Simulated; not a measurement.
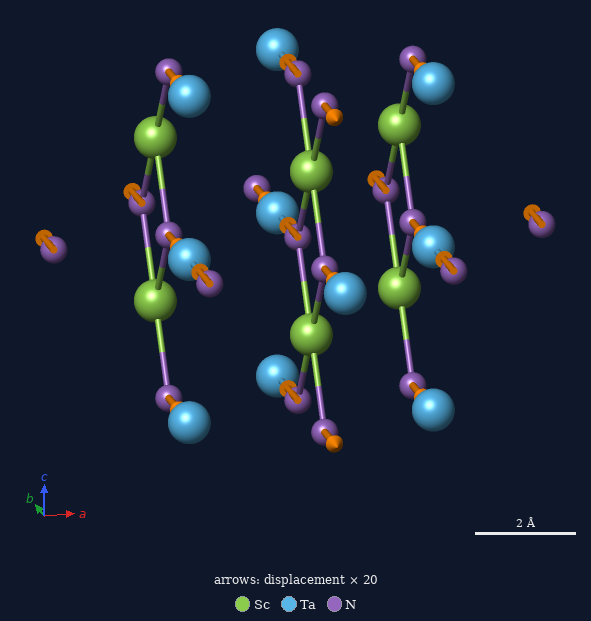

A relaxation of a crystal of ScTaN₂ (a generated structure, set up in Cmmm) (coarse preliminary run). The starting structure is drawn; orange arrows show the displacements (the part carried along by the change of the cell is left out), 20 times their true length.

The picture is a ball-and-stick view of the atoms within 5.0 Å of the atom that moves most (axes of the conventional cell (2 times the calculation's cell)), seen slightly off an axis. Lengths and directions refer to the drawn axes.

Method: DFT PBE, scalar-relativistic, plane waves, PAW.

Input
```yaml
crystal:
  lattice:
    - [2.4999119004, -3.3254148895, 0.0]
    - [2.4999119004, 3.3254148895, 0.0]
    - [0.0, 0.0, 3.3790430486]
  atoms:
    - { symbol: Sc, position: [0.0, 0.0, 0.5] }
    - { symbol: Ta, position: [0.5, 0.5, 0.0] }
    - { symbol: "N", position: [0.8016834997, 0.1983165003, 0.0] }
    - { symbol: "N", position: [0.1983165003, 0.8016834997, 0.0] }
basis:
  ecutwfc: 420
kpoints:
  mp_grid: { grid: [4, 4, 6] }
hamiltonian:
  xc: pbe
scf:
  occupations: { method: gaussian, width: 0.1 }
  lower_state_search: "off"
output:
  forces: true
  stress: true
  eigenvalues: true
relax:
  adjacent_minimum: "off"
  f_tol: 0.04
  max_steps: 70
  cell: { stress_tol: 0.4 }
```

Run as
```bash
dft run input.yaml --threads 1 --pin off --max-ram 2560MiB --backend cpu --events-out ev --progress --plain --runs-dir out
```

### Atoms of which element are displaced furthest, and by how much?

Nitrogen: up to 0.063 Å, against 0.000 Å for scandium.

### Describe the change and its energy.

The energy falls by 42.7 meV per atom in 9 accepted moves (12 points after the start). The pressure goes from −0.25 to 0.09 GPa. The line search rejected the trial step at point 2 of the run, counted from 0. The SCF was repeated twice at an unchanged geometry on a basis and grid sized afresh for the cell, which shifted the energy by 10.3 meV per atom at most. The largest moves relative to the cell, 0.063 Å, are those of N3 and N4. N3 goes along +b. Sc and Ta stay in place. Cell: a 5.000 → 5.895 Å (+17.9 %), b 6.651 → 6.635 Å (−0.2 %), c 3.379 → 3.200 Å (−5.3 %). Volume +11.4 %. Near-neighbour distances that change, for instance: Sc1–Ta2 3.017 → 3.354 Å, Sc1–Sc1 3.379 → 3.200 Å, Ta2–Ta2 3.379 → 3.200 Å, Ta2–N3 2.006 → 1.939 Å. Among the angles between lasting bonds that change: N3–Sc1–N4 76.0° → 81.5°, Sc1–N3–Sc1 104.0° → 98.5°, N3–Sc1–N3 104.0° → 98.5°. The space group stays Cmmm (No. 65). The run took 33 s on 1 thread of Arm Neoverse V2 (shared host), peak memory 0.36 GiB.

Limits of the set-up: the k-point mesh may be coarse for a cell with partly filled bands; without a dispersion correction the spacing of layers or molecules that only dispersion holds together is unreliable.
